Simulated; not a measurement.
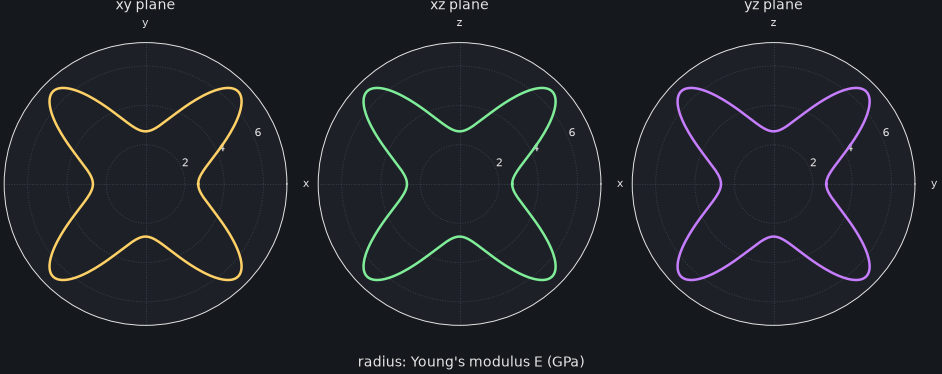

Plotted: Young's modulus as a function of direction in the xy, xz and yz planes.

Method: plane-wave density functional theory, PAW datasets, Gaussian smearing 0.05 eV: elastic constants from the stress of strained cells with relaxed atoms, Voigt order in the Cartesian frame of the cell vectors, engineering shear strains. Level: r2SCAN, no spin polarisation.

Q: For which of these solids was it computed?
A. TlBr, Pm-3m (No. 221), 31.9 Å³/atom
B. LaSb, F-43m (No. 216), 48.2 Å³/atom
C. HfC, F-43m (No. 216), 15.9 Å³/atom

A: B, LaSb: E along x, y, z: 2.68, 2.68, 2.68 GPa. The others give: HfC, E along x, y, z: 58.1, 58.1, 58.1 GPa; TlBr, E along x, y, z: 33.7, 33.7, 33.7 GPa.

Cost: 3 timed runs behind this (r2SCAN elastic-constant) took 6.2 s to 2.6 min of wall time each, on 2 to 4 threads of Arm Neoverse V1 or Intel Xeon Platinum 8488C (Sapphire Rapids), where recorded. Some shared hosts; development build.
